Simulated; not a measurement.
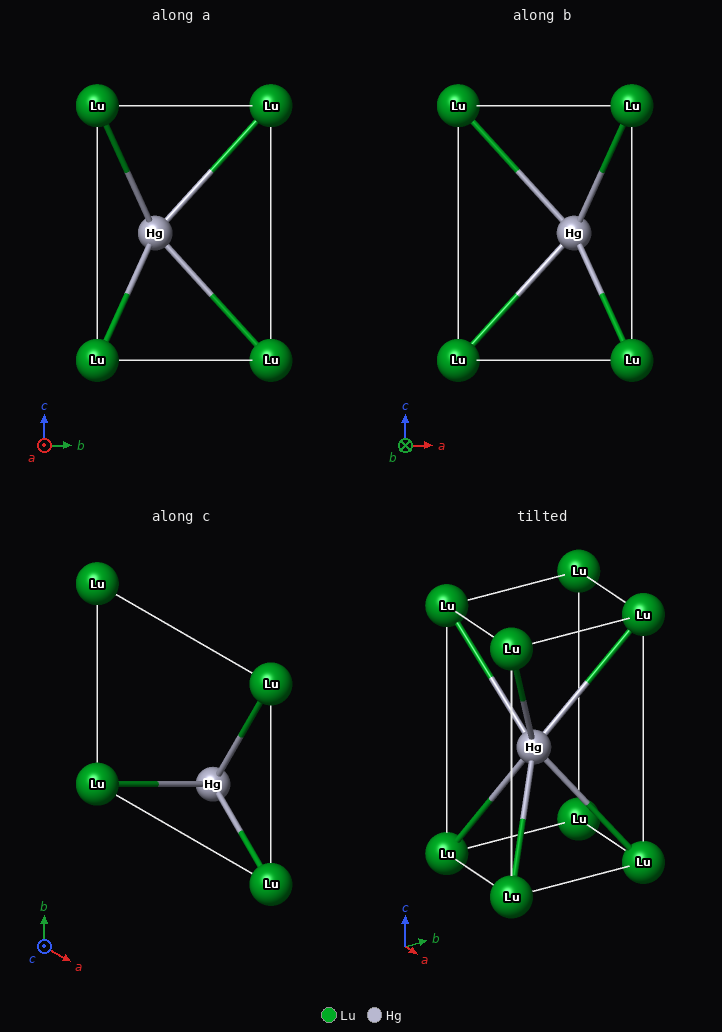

This ball-and-stick model is shown along the a axis, along the b axis, along the c axis and slightly off an axis. The outline marks the conventional unit cell.

Lattice parameters: a = 3.632 Å, b = 3.632 Å, c = 4.614 Å, α = 90.00°, β = 90.00°, γ = 120.00°. Put a along x and b in the xy plane.

Express the structure as a POSCAR file.

```
Lu Hg
1.0
     3.632    0.000    0.000
    -1.816    3.145    0.000
     0.000    0.000    4.614
Lu Hg
1 1
Direct
  0.0000 0.0000 0.0000
  0.6667 0.3333 0.5000
```

Starting structure: a structure type filled with these elements by a generator (whether the compound takes this form wasn't checked). The final geometry of a relaxation with the program, DFT PBE, scalar-relativistic, plane waves, PAW is shown.

The PBE cell relaxation behind this (2 atoms in its input) took 12 min of wall time on one thread of Intel Xeon at 2.5 GHz (Skylake/Cascade Lake), with a peak memory of 0.61 GiB. The host was shared, and the program was a development build.
